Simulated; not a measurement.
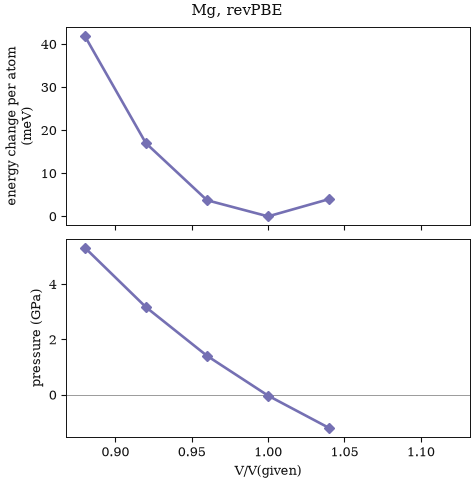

The picture above shows the energy change per atom and pressure against V/V(given) for Mg, space group P6/mmm (No. 191).

Cell as given: a = 5.150 Å, b = 5.150 Å, c = 3.124 Å, α = 90.00°, β = 90.00°, γ = 120.00°; 3 atoms.

Calculation: plane-wave DFT, scalar-relativistic PAW made under PBE with cores redone for the functional, no dispersion; the given relaxed cell is scaled uniformly, energy at zero smearing counts from the unscaled cell, pressure at the given Fermi-Dirac smearing is positive in compression. Level: revPBE, no spin polarisation.

| setting | value |
| --- | --- |
| wave cutoff | 420 eV |
| smearing width | 0.1 eV |
| k mesh | 8×8×11 |

V(given) is 23.92 Å³/atom.

The points at V/V(given) 1.08 and 1.12 are left out of the plot. What values does the calculation give there?

```
V/V(given)  energy change per atom (meV)  pressure (GPa)
      1.08                         14.39           -2.16
      1.12                         29.94           -2.94
```

Time and hardware: 7 timed runs behind this (revPBE equation of state; inputs of 3 atoms) took 1.6 to 3.1 s of wall time each (median 1.8 s), on 2 threads of Arm Neoverse V1. The hosts were shared, and the program was a development build.
